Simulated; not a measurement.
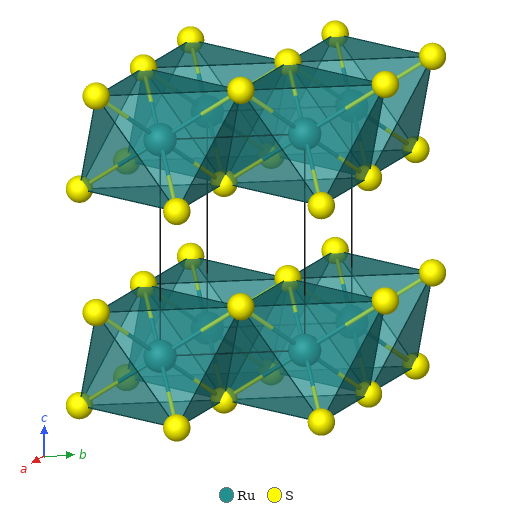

System: RuS₂, space group P-3m1 (No. 164) (cell built by us, not taken from a database). The picture shows the cell.

The given structure:
```yaml
crystal:
  lattice:
    - [3.43759, 0.00000, 0.00000]
    - [-1.71880, 2.97704, 0.00000]
    - [0.00000, 0.00000, 5.15229]
  atoms:
    - { symbol: Ru, position: [0.00000, 0.00000, 0.00000] }
    - { symbol: S, position: [0.33333, 0.66667, 0.25373] }
    - { symbol: S, position: [0.66667, 0.33333, 0.74627] }
```

Method: several magnetic starts of one crystal ranked with cell and atoms relaxed in each order, signs over the magnetic atoms (u up, d down), a propagation vector with a half doubling the cell with reversed moments; plane-wave DFT of a periodic cell. Level: PBE.

- cell charge: 0 e
- exact exchange fraction: 0
- potentials: PAW default
- wave cutoff: 420 eV
- k mesh: 12x12x8
- occupation rule: Gaussian
- occupation width: 0.1 eV

The k mesh is that of the cell as given; doubled cells use half as many points along the doubled vectors; key: 1 = non-magnetic; 2 = ferromagnetic; 3 = antiferromagnetic doubled q=(0 0 1/2).

What does the calculation give for the energy above the lowest of each magnetic start?

No. 3 ended non-magnetic. Among these starts the lowest is no. 2; the next, no. 1, is 2.993 meV/atom higher.

```tsv
magnetic start	energy above the lowest (meV/atom)	largest site moment (μB)	final order
no. 1	2.993	0.000	non-magnetic
no. 2	0.000	0.485	ferromagnetic
no. 3	2.994	0.000	non-magnetic
```

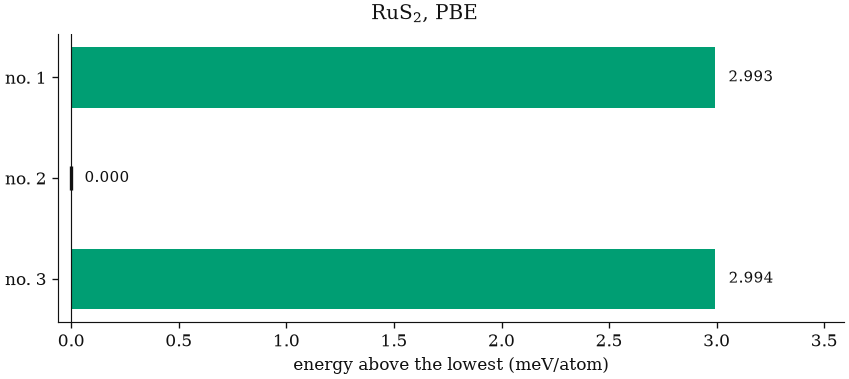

Limits of the calculation: in some of the runs the starting moments died away.

Time and hardware: 3 timed runs behind this (PBE cell relaxation; inputs of 3 to 6 atoms) took 59 s to 6.3 min of wall time each, on one thread of Intel Xeon at 2.5 GHz (Skylake/Cascade Lake). Launch command: `dft run input.yaml --threads 1 --pin off --max-ram 2560MiB --backend cpu --events-out ev --progress --plain --runs-dir out`. The hosts were shared, so the times are rough. The program was a development build.
